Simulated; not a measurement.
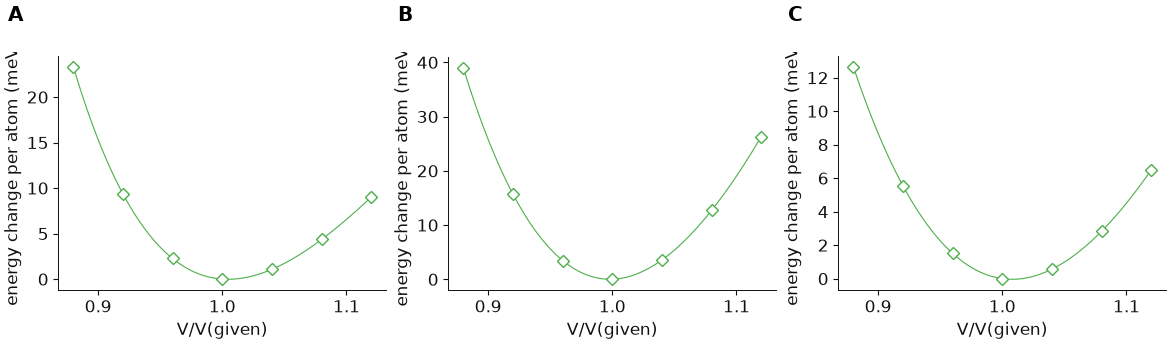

Each panel shows the energy change per atom against V/V(given) for one of these solids: Cd, P6/mmm (No. 191), 28.5 Å³/atom; Cs, Fm-3m (No. 225), 124.5 Å³/atom; Mg, Im-3m (No. 229), 23.5 Å³/atom.

Computed with an electronic-structure code: plane-wave DFT, scalar-relativistic PAW made under PBE with cores redone for the functional, no dispersion; the given relaxed cell is scaled uniformly, energy at zero smearing counts from the unscaled cell, pressure at the given Fermi-Dirac smearing is positive in compression. Level: BLYP, no spin polarisation.

**Which panel belongs to which solid?**

A is Cd (energy change per atom from 0.00 meV to 23.34 meV, V0 28.62 Å³/atom, B0 11.1 GPa); B is Mg (energy change per atom from 0.00 meV to 38.96 meV, V0 23.46 Å³/atom, B0 30 GPa); C is Cs (energy change per atom from 0.00 meV to 12.66 meV, V0 125.5 Å³/atom, B0 1.61 GPa).

Time and hardware: 21 timed runs behind this (BLYP equation of state) needed 0.82 to 5.4 s of wall time each (median 1.2 s), on 2 threads of Intel Xeon Platinum 8259CL (Skylake/Cascade Lake), where recorded. Some hosts were shared, so the times are rough. The program was a development build.
